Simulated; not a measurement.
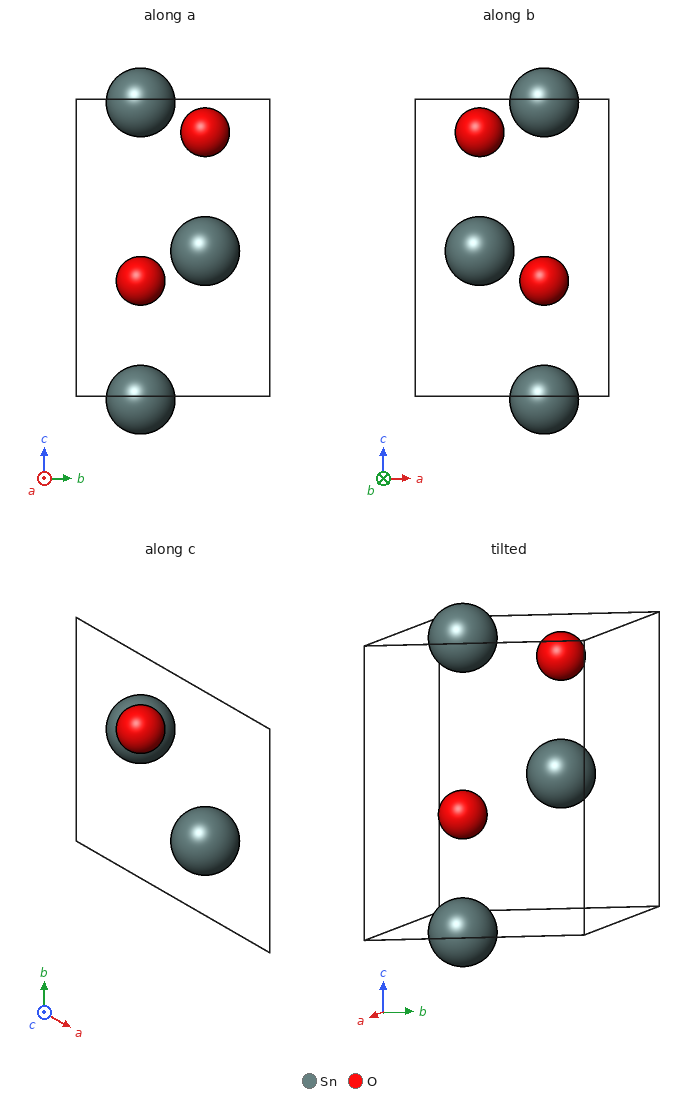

Figure: spheres-only view along the a axis, along the b axis, along the c axis and slightly off an axis. Thin lines show the conventional unit cell, with boundary atoms drawn in all their periodic places.

Lattice parameters: a = 4.1541 Å, b = 4.1541 Å, c = 5.5224 Å, α = 90.000°, β = 90.000°, γ = 120.000°.

Q: Express the structure as a CIF with its space group and independent sites, with free fractional coordinates to two decimals.

A:
```cif
data_structure
_symmetry_space_group_name_H-M 'P 63 m c'
_symmetry_Int_Tables_number 186
_cell_length_a 4.1541
_cell_length_b 4.1541
_cell_length_c 5.5224
_cell_angle_alpha 90.000
_cell_angle_beta 90.000
_cell_angle_gamma 120.000
_cell_volume 82.53
loop_
_atom_site_label
_atom_site_type_symbol
_atom_site_symmetry_multiplicity
_atom_site_Wyckoff_symbol
_atom_site_fract_x
_atom_site_fract_y
_atom_site_fract_z
_atom_site_occupancy
Sn1 Sn 2 b 0.3333 0.6667 0.49 1
O1 O 2 b 0.3333 0.6667 0.89 1
```

It goes back to a generated cell, made by putting these elements into a known structure type (the compound may or may not exist in this form). The final geometry of a relaxation with the program, DFT, PAW plane waves, PBE is shown.

Run time: the run behind this (4 atoms in its input) took 2.4 min of wall time on 2 threads of Arm Neoverse V1, with a peak memory of 0.42 GiB. Launch command: `dft run input.yaml --threads 2 --pin off --max-ram 2560MiB --backend cpu --events-out ev --progress --plain --runs-dir out`. The host was shared with other jobs. The program was a development build.
